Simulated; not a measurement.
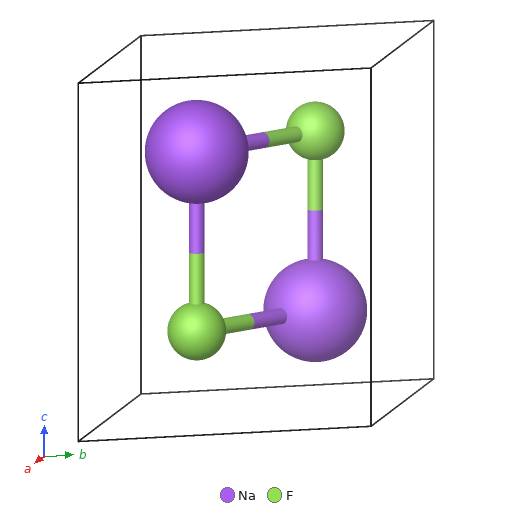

System: NaF, space group P6_3/mmc (No. 194) (cell built by us, not taken from a database). The picture shows the cell.

Starting cell:
```
CELL_PARAMETERS angstrom
3.86807 0.00000 0.00000
-1.93403 3.34984 0.00000
0.00000 0.00000 4.55141
ATOMIC_POSITIONS crystal
Na 0.33333 0.66667 0.25000
Na 0.66667 0.33333 0.75000
F 0.66667 0.33333 0.25000
F 0.33333 0.66667 0.75000
```

Method: Born effective charges by linear response at the zone centre, in units of the proton charge, Cartesian axes of the given cell; DFT, PBE, plane waves, PAW. Level: PBE, no spin polarisation.

periodic directions 3; potentials PAW; wave cutoff 420 eV; k mesh 6×6×6.

Describe the result: the mean Born effective charge of each atom. The cases: Na 1; Na 2; F 1; F 2.

All are equal in size, 0.98 e, and the charges add up to 0.00 e. The diagonal components of each atom differ by at most 0.06 e. The Born charge xx, in e, is 0.956 for Na 1, 0.956 for Na 2, −0.956 for F 1 and −0.956 for F 2. The Born charge zz, in e, is 1.015 for Na 1, 1.015 for Na 2, −1.015 for F 1 and −1.015 for F 2.

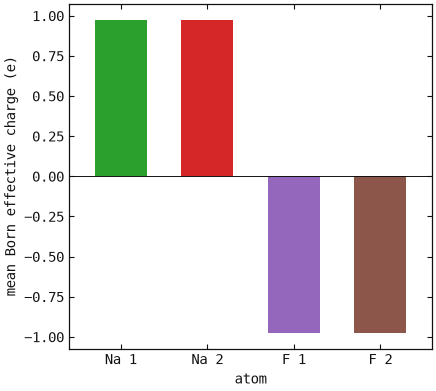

Cost: the run behind this (4 atoms in its input) took 35 s of wall time on 2 threads (processor not recorded). Launch command: `dft run input.yaml --threads 2 --pin off --max-ram 2211MiB --backend cpu --events-out ev --progress --plain --runs-dir out`. The program was a development build.
